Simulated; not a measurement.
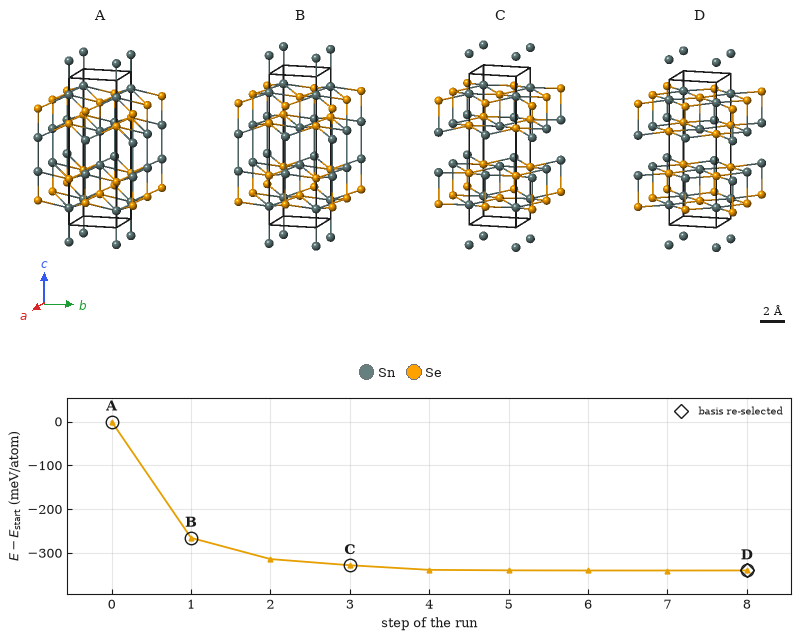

Frames of a relaxation of solid SnSe (built on the HgF-139 type type), marked on the history of the run. A ball-and-stick model of the conventional cell (2 times the calculation's cell), seen slightly off an axis. Lengths and directions refer to the drawn axes.

Computed with an electronic-structure code, DFT, PBEsol, plane waves, PAW. (plane-wave cutoff 420 eV; k-point mesh 8 × 8 × 8; occupations fermi dirac; smearing width 0.03 eV; no spin polarisation; cell and atoms relaxed; force threshold 0.01 eV/Å; at most 120 steps)

Question: What happens along the run?

Answer: The largest moves relative to the cell, 0.55 Å, are those of Se atoms. Largest moves by element: Se 0.55 Å, Sn 0.29 Å. Cell: a = b 4.216 → 4.202 Å (−0.3 %), c 12.728 → 12.558 Å (−1.3 %). Volume −2.0 %. Among the contacts that change: Sn–Sn 2.940 → 3.475 Å, Se–Sn 2.499 → 2.724 Å, Se–Sn 3.121 → 2.972 Å. Bond angles that change, for instance: Se–Sn–Se 145.5° → 176.9°, Sn–Se–Sn 145.5° → 176.9°, Se–Sn–Se 72.8° → 88.5°. The space group stays I4/mmm (No. 139). The energy falls by 340 meV per atom in 7 accepted moves (8 points after the start). Largest force component: 3.1 eV/Å at the start, 0.0038 eV/Å at the end. The pressure goes from 3.07 to −0.01 GPa. The SCF was repeated once at an unchanged geometry on a basis and grid sized afresh for the cell, which shifted the energy by 0.1 meV per atom at most. Energy changes below include the shifts from bases selected anew. From step 0 to 1: Se atoms move most (0.20 Å), volume +0.6 %, energy −265 meV per atom. From step 1 to 3: Se atoms move most (0.20 Å), volume −0.7 %, energy −62.6 meV per atom. From step 3 to 8: Se atoms move most (0.16 Å), volume −2.0 %, energy −11.9 meV per atom.

```json
{"step": "0", "E − E(0), meV/atom": "0.00", "largest force component, eV/Å": "3.0695", "pressure, GPa": "3.07", "volume, Å³/atom": "28.282", "note": ""}
{"step": "1", "E − E(0), meV/atom": "-265.37", "largest force component, eV/Å": "0.9244", "pressure, GPa": "0.26", "volume, Å³/atom": "28.461", "note": ""}
{"step": "2", "E − E(0), meV/atom": "-313.91", "largest force component, eV/Å": "0.3212", "pressure, GPa": "0.65", "volume, Å³/atom": "28.161", "note": ""}
{"step": "3", "E − E(0), meV/atom": "-327.95", "largest force component, eV/Å": "0.1403", "pressure, GPa": "-0.01", "volume, Å³/atom": "28.272", "note": ""}
{"step": "4", "E − E(0), meV/atom": "-338.53", "largest force component, eV/Å": "0.1576", "pressure, GPa": "-0.54", "volume, Å³/atom": "27.871", "note": ""}
{"step": "5", "E − E(0), meV/atom": "-339.61", "largest force component, eV/Å": "0.0791", "pressure, GPa": "0.47", "volume, Å³/atom": "27.503", "note": ""}
{"step": "6", "E − E(0), meV/atom": "-339.98", "largest force component, eV/Å": "0.0019", "pressure, GPa": "0.02", "volume, Å³/atom": "27.719", "note": ""}
{"step": "7", "E − E(0), meV/atom": "-339.99", "largest force component, eV/Å": "0.0039", "pressure, GPa": "-0.01", "volume, Å³/atom": "27.715", "note": ""}
{"step": "8", "E − E(0), meV/atom": "-339.90", "largest force component, eV/Å": "0.0038", "pressure, GPa": "-0.01", "volume, Å³/atom": "27.715", "note": "same geometry, new basis"}
```

Timing: the PBEsol relaxation behind this (4 atoms in its input) took 66 s of wall time on 2 threads of Arm Neoverse V1, with a peak memory of 0.5 GiB. Launch command: `dft run input.yaml --threads 2 --pin off --max-ram 2211MiB --backend cpu --events-out ev --progress --plain --runs-dir out`. The host was shared, and the program was a development build.
